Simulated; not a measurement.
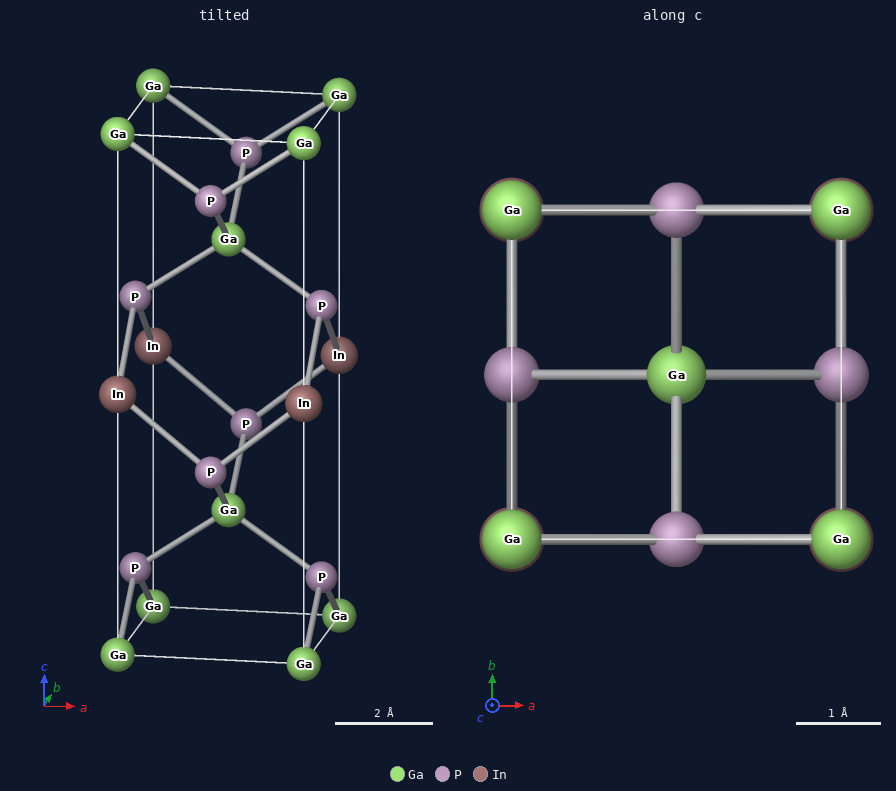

A ball-and-stick rendering, viewed slightly off an axis and along the c axis. The outline marks the conventional unit cell.

InGa$_{3}$P$_{4}$, space group P-4m2 (No. 115), a = 3.927 Å, b = 3.927 Å, c = 11.177 Å, α = 90.00°, β = 90.00°, γ = 90.00°. The cell started as a structure type filled with these elements by a generator (whether the compound takes this form wasn't checked). Earlier steps of the study, as a rule a relaxation of our own, may have changed the cell and positions, so they can lie some per cent off the listed ones. It was run through an electronic-structure code as a DFT input.

This one geometry was computed with an electronic-structure code (DFT, plane waves, PAW) at five levels of theory: PBE, PBE with spin-orbit coupling, HSE06, r2SCAN and PBE0. It was relaxed beforehand with r2SCAN.

> Which level gives the highest pressure at this volume, and what does that say about its equilibrium volume?

Highest: PBE (2.2 GPa) and PBE with spin-orbit coupling (2.2 GPa), which points to the largest equilibrium volume. Lowest, with the smallest volume: HSE06 (0.5 GPa), r2SCAN (0.0 GPa) and PBE0 (0.2 GPa). Levels within 0.5 GPa of each other can't be told apart.

> How does the band gap change with the level of theory?

PBE with spin-orbit coupling: a gap of 1.28 eV, direct; PBE: a gap of 1.31 eV, direct; r2SCAN: a gap of 1.73 eV, indirect; HSE06: a gap of 2.20 eV, indirect; PBE0: a gap of 2.86 eV, indirect, though the smallest direct gap is only 6 meV larger.

> Collect the results in a table.

| level | cutoff (eV) | k-mesh of the run's cell | gap (eV) | pressure (GPa) |
| --- | --- | --- | --- | --- |
| PBE | 420 | 6×6×2 | 1.31 | 2.2 |
| PBE with spin-orbit coupling | 420 | 6×6×2 | 1.28 | 2.2 |
| HSE06 | 420 | 4×4×2 | 2.20 | 0.5 |
| r2SCAN | 500 | 6×6×2 | 1.73 | 0.0 |
| PBE0 | 420 | 4×4×2 | 2.86 | 0.2 |

Gaps are taken on the k-mesh, the band path or extra points of each run.

Time and hardware: 5 timed runs behind this (inputs of 8 atoms) took 10 s to 1.8 min of wall time each (median 46 s), on 4 threads of Arm Neoverse V1. For example: r2SCAN single point, 10 s; PBE band structure, 15 s; HSE06 single point, 95 s; PBE0 single point, 1.8 min. Launch command: `dft run input.yaml --threads 4 --pin off --max-ram 6451MiB --backend cpu --events-out ev --progress --plain --runs-dir out`. Each time covers all that its run computed. The hosts were shared, and the program was a development build.
